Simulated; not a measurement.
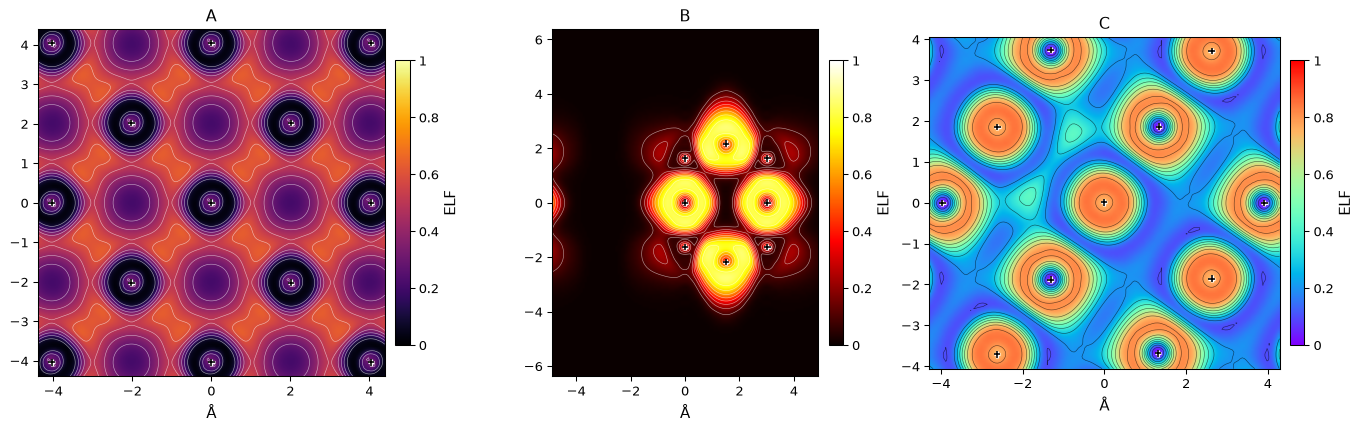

The ELF of 3 systems, each on a plane through atoms (crosses mark nuclei in the plane).

All numbers below come from an electronic-structure code, DFT PBE, scalar-relativistic, plane waves, PAW.

System 1: Al, the (001) plane of the conventional cell. Space group Fm-3m; a generated structure, not necessarily the stable one; computed without spin polarisation.

System 2: Hf₁₆N₁₅ (cell with a defect), the (100) plane of the calculation cell. Computed without spin polarisation.

System 3: SiO₂, the (110) plane of the calculation cell, a cut from vacuum to vacuum. 

```
CELL_PARAMETERS angstrom
5.24000 0.00000 0.00000
-2.62000 4.53797 0.00000
0.00000 0.00000 32.58443
ATOMIC_POSITIONS crystal
Si 0.33272 0.66617 0.32541
Si 0.33272 0.66616 0.22569
O 0.33271 0.66615 0.27555
Si 0.66607 0.33284 0.32541
Si 0.66606 0.33284 0.22569
O 0.66610 0.33285 0.27555
O 0.45803 0.99951 0.34229
O 0.45811 0.99950 0.20881
O 0.99940 0.45815 0.34229
O 0.99939 0.45822 0.20880
O 0.54075 0.54086 0.34229
O 0.54067 0.54078 0.20881
```

### Match each panel to its system.

Panel A is system 1, Al: the plane holds Al. Al–Al (2.86 Å): the ELF peaks at about 0.65 between the atoms. Panel B is system 3, SiO₂: the plane holds Si and O. Si–O (1.62 Å): the ELF peaks at about 0.85 between the atoms (a polar covalent bond). Panel C is system 2, Hf₁₆N₁₅: the plane holds Hf and N. Hf–N (2.25 Å): the ELF peaks at about 0.80 in the valence shell of N, 0.6 Å from its nucleus, and drops to about 0.15 between the two atoms; no localised pair shows between them.

Wall-clock times: PBE relaxation (12 atoms), 81 s on 4 threads; PBE cell relaxation (2 runs), 2.2 s to 3.9 min each on 4 to 8 threads. They ran on various AMD EPYC and Intel Xeon processors. Launch command of the longest: `dft run input.yaml --threads 4 --pin off --max-ram 10240MiB --backend cpu --events-out ev --progress --plain --runs-dir out`. The times give a sense of scale, and aren't a controlled comparison. The hosts were shared, so the times are rough. The program was a development build.
